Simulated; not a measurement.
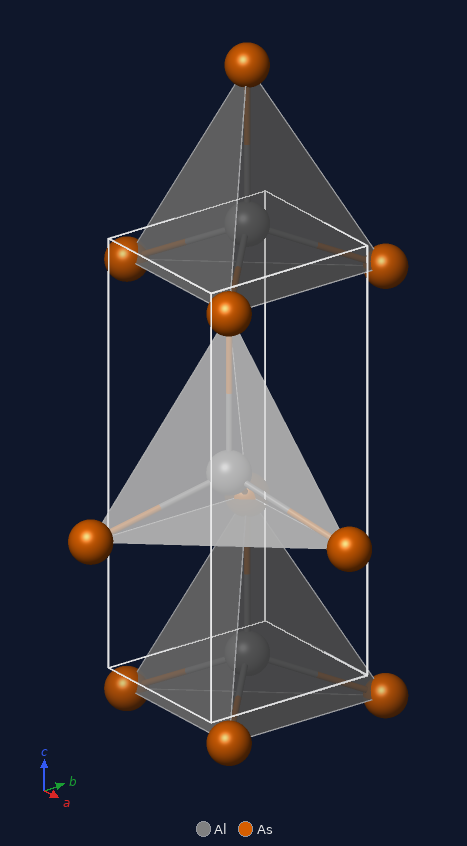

The crystal in a polyhedral representation, seen slightly off an axis. The conventional unit cell is drawn as a box. Some atoms of the next cells are drawn as well.

AlAs, wurtzite, space group P6_3mc (No. 186), a = 3.927 Å, b = 3.927 Å, c = 6.647 Å, α = 90.00°, β = 90.00°, γ = 120.00°. Source of the structure: a structure type filled with these elements by a generator (whether the compound takes this form wasn't checked). The cell was then strained or its atoms displaced on purpose. It went into a calculation with the program.

This one geometry was computed with an electronic-structure code (DFT, plane waves, PAW) at three levels of theory: PBE, HSE06 and r2SCAN. It was relaxed with r2SCAN and then strained.

Which level gives the highest pressure at this volume, and what does that say about its equilibrium volume?

Highest: PBE (4.3 GPa), which points to the largest equilibrium volume. Lowest, with the smallest volume: HSE06 (2.6 GPa) and r2SCAN (2.5 GPa). Levels within 0.5 GPa of each other can't be told apart.

How does the band gap change with the level of theory?

PBE: a gap of 1.56 eV, indirect; r2SCAN: a gap of 1.98 eV, indirect; HSE06: a gap of 2.24 eV, indirect.

Collect the results in a table.

| level | cutoff (eV) | k-mesh of the run's cell | gap (eV) | pressure (GPa) |
| --- | --- | --- | --- | --- |
| PBE | 420 | 12×12×4 | 1.56 | 4.3 |
| HSE06 | 420 | 6×6×4 | 2.24 | 2.6 |
| r2SCAN | 500 | 12×12×4 | 1.98 | 2.5 |

Gaps are taken on the k-mesh, the band path or extra points of each run.

Wall-clock times with 4 atoms in the input: PBE single point, 6.2 s; r2SCAN single point, 15 s; HSE06 single point, 2.4 min. They ran on 2 threads (processor not recorded). The times give a sense of scale, and aren't a controlled comparison. The program was a development build.
